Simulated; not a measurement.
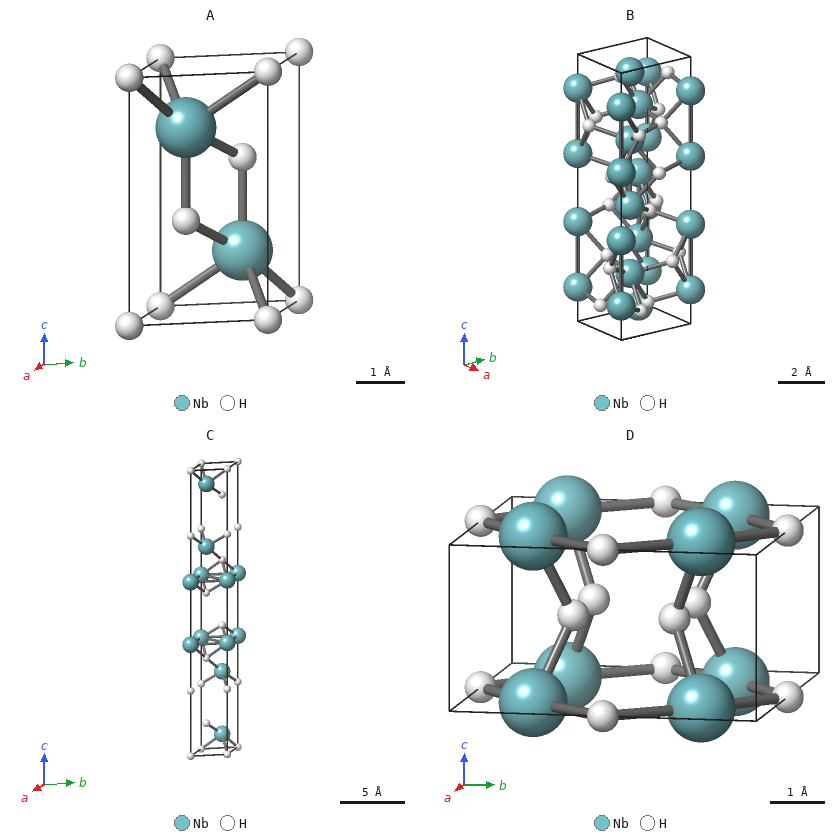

Four structures of Nb$_{2}$H$_{3}$, each relaxed to rest (conventional cells in solid outline, small ones repeated, each panel with its own scale). Method: DFT PBE, scalar-relativistic, plane waves, PAW, without spin polarisation.

Give the type and space group of each panel.

A: 5 atoms a cell on a primitive hexagonal lattice, P-3m1; B: 30 atoms a cell on a rhombohedral (trigonal R) lattice, R-3c; C: 15 atoms a cell on a rhombohedral (trigonal R) lattice, R-3m; D: 10 atoms a cell on a primitive tetragonal lattice, P4/mmm.

Rank them by energy, lowest first.

A, then B (+18 meV/atom), C (+146 meV/atom) and D (+542 meV/atom), energies at zero smearing.

Collect the results in a table.

| panel | structure | E − E(lowest) (meV/atom) | volume (Å³/atom) | gap (eV) |
| --- | --- | --- | --- | --- |
| A | P-3m1 | 0 | 8.8 | metal |
| B | R-3c | 18 | 8.9 | metal |
| C | R-3m | 146 | 11.4 | metal |
| D | P4/mmm | 542 | 10.9 | metal |

Some of these may be structure types tried for this composition rather than known phases, and the most stable form need not be among them. Gaps are taken on the k-mesh, the band path or extra points of each run.

Timing: 4 timed runs behind this (PBE cell relaxation; inputs of 5 to 10 atoms) needed 15 s to 2.1 min of wall time each, on one thread of various Arm Neoverse and Intel Xeon processors. Launch command: `dft run input.yaml --threads 1 --pin off --max-ram 2560MiB --backend cpu --events-out ev --progress --plain --runs-dir out`. The hosts were shared, and the program was a development build.
